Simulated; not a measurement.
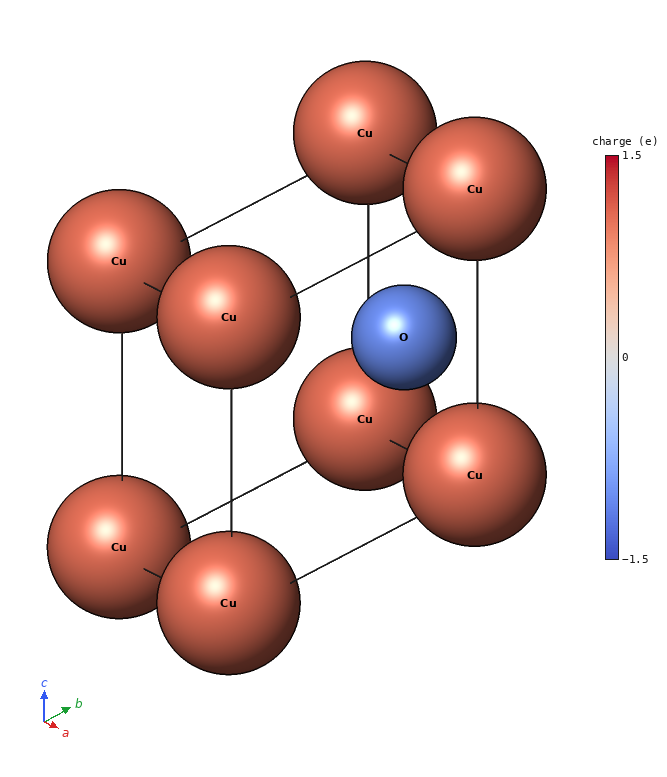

A spheres-only rendering, viewed slightly off an axis. The cell (the run's own, in a reduced setting) is drawn as a box. The atoms of this CuO cell are coloured by their Bader charge.

Method used: DFT, PAW plane waves, PBE+U. It ran with a cutoff energy of 420 eV, k-points about 0.37 Å⁻¹ apart, Fermi-Dirac smearing of 0.1 eV, U_eff = 2.52 eV on Cu d, collinear spins. The state is ferromagnetic. The pressure of the cell is 14 GPa.

> What charges do the elements carry?

Most positive: Cu; most negative: O. Charges: about Cu +1.0 e; O -1.0 e.

The model is a generated cell, made by substituting some atoms of a known structure, with the atoms shaken; its atoms and cell weren't optimised. It was run through an electronic-structure code as a DFT input.

At this level of theory the cell isn't at rest (compressed, at 14 GPa and force components up to 1.0 eV/Å), so its distances can differ from those at equilibrium, the more so the softer the solid, and its magnetic state may change on relaxation.

Time and hardware: the run behind this (2 atoms in its input) needed 31 s on one thread (processor not recorded). The program was a development build.
